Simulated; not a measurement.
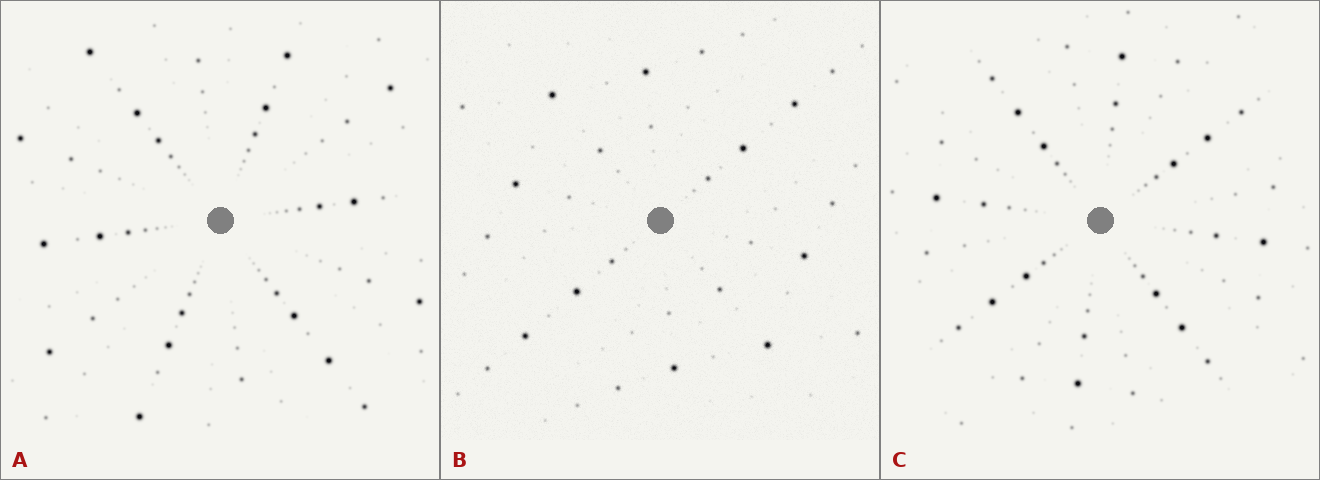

Simulated back-reflection Laue patterns (white X-rays, 0.45 to 2.2 Å, flat plate covering ±45° about the beam, kinematic intensities, seen from the source). Crystal: Si, space group Fm-3m (No. 225), a = 3.809 Å. Structure: the geometry relaxed with DFT r2SCAN, scalar-relativistic, plane waves, PAW; the starting structure was generated, so it need not be a known form of this composition.

> The directions [001], [110], [111] point towards the source, in some order. Which is which?

A: [111], symmetry 3m (a threefold axis with three mirror lines). B: [110], symmetry 2mm (a twofold axis with two mirror lines). C: [001], symmetry 4mm (a fourfold axis with mirror lines). The Laue class is m-3m.

Run time: the r2SCAN cell relaxation behind this took 18 s of wall time on one thread (processor not recorded). The program was a development build.
